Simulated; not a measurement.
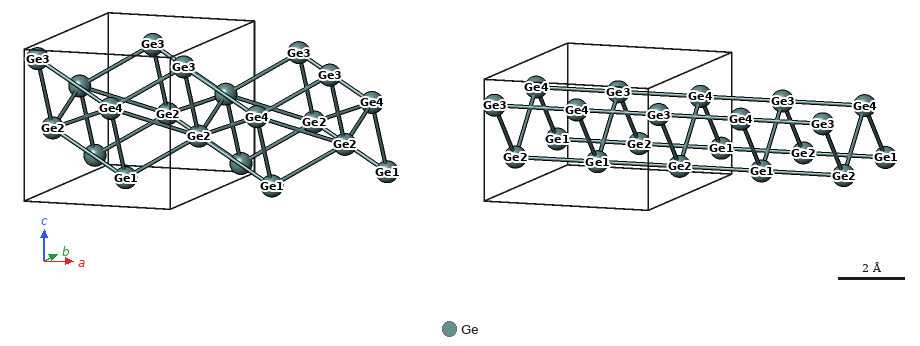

Two geometries of crystalline Ge (built on the alpha-gallium_64 type), drawn at one scale. One is the start of a relaxation, the other its converged end. Style: ball-and-stick. Shown: the conventional cell (2 times the calculation's cell), repeated 2 × 1 × 1 with one cell outlined, slightly off an axis. Lengths and directions refer to the drawn axes.

Theory: DFT PBEsol, scalar-relativistic, plane waves, PAW. Settings: plane-wave cutoff 420 eV; k-point mesh 12 × 12 × 10; occupations gaussian; smearing width 0.1 eV; no spin polarisation; cell and atoms relaxed; force threshold 0.01 eV/Å; at most 80 steps.

**Which geometry has the lower energy?**

The right one is the relaxed one. Case: alpha-gallium type (Cmce, No. 64). The energy falls by 112 meV per atom in 14 accepted moves (17 points after the start). The largest force component goes from 0.073 to under 0.0001 eV/Å. The pressure goes from −0.22 to 0.00 GPa. The line search rejected the trial step at point 10 of the run, counted from 0. The SCF was repeated twice at an unchanged geometry on a basis and grid sized afresh for the cell, which shifted the energy by 0.8 meV per atom at most. The largest moves relative to the cell, 0.63 Å, are those of Ge1, Ge2, Ge3 and Ge4. Ge1 goes roughly along [0 1 3]. The volume changes by −10.7 %, with a 4.751 → 5.340 Å (+12.4 %), b 7.613 → 7.534 Å (−1.0 %), c 4.699 → 3.771 Å (−19.7 %). Among the contacts that change: Ge1–Ge3 4.485 → 2.665 Å, Ge1–Ge3 (another image) 2.896 → 3.772 Å, Ge1–Ge2 2.765 → 2.670 Å, Ge1–Ge3 (another image) 2.612 → 2.665 Å. New near contacts form: Ge1–Ge3 (4.49 → 2.67 Å), Ge2–Ge4 (4.49 → 2.67 Å). Bond angles that change, for instance: Ge2–Ge1–Ge2 118.5° → 180.0°, Ge3–Ge1–Ge4 141.2° → 180.0°, Ge4–Ge1–Ge4 119.6° → 90.1°. The space group (tolerance 0.01 Å) goes from Cmce (No. 64) to Pm-3m (No. 221).

Run time: the PBEsol cell relaxation behind this (4 atoms in its input) took 6.3 min (wall time) on one thread (processor not recorded). The program was a development build.
